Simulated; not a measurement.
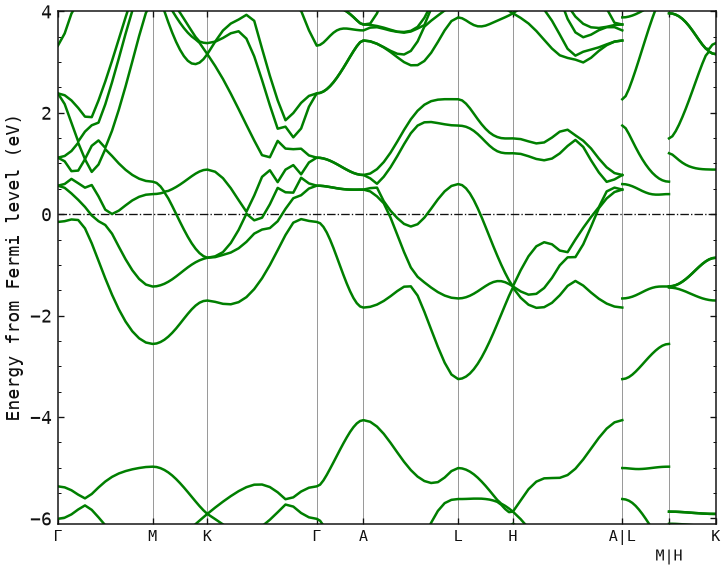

Band structure. Energies are counted from the Fermi level.

### Which system does the plot belong to?
A. Zr₂H₃, space group P-3m1, 5 atoms in the cell; r2SCAN
B. Ga₂O₃, space group Imm2, 5 atoms in the cell; r2SCAN
C. ZrTiO₄, space group P2/c, 12 atoms in the cell; PBE

A. A metal: 2 bands cross the Fermi level along this path. Bands cross the Fermi level on Γ–M, M–K, K–Γ, A–L, L–H and H–A, and not on Γ–A, L–M and H–K. At Γ the nearest levels lie 0.15 eV below and 0.56 eV above the Fermi level. A hexagonal (primitive) lattice: the path Γ–M–K–Γ–A–L–H–A|L–M|H–K runs through the special points of its Brillouin zone.

Computed with an electronic-structure code: DFT r2SCAN, scalar-relativistic, plane waves, PAW, no spin polarisation, 12×12×8 k mesh, Gaussian smearing of 0.1 eV.

The structure is an invented one, so it need not be a known or stable phase.

Time and hardware: 3 timed runs behind this (inputs of 5 to 12 atoms) took 58 s to 3.8 min of wall time each, on one thread of Intel Xeon Platinum 8259CL (Skylake/Cascade Lake) or Intel Xeon Platinum 8488C (Sapphire Rapids). The hosts were shared, so the times are rough. The program was a development build.
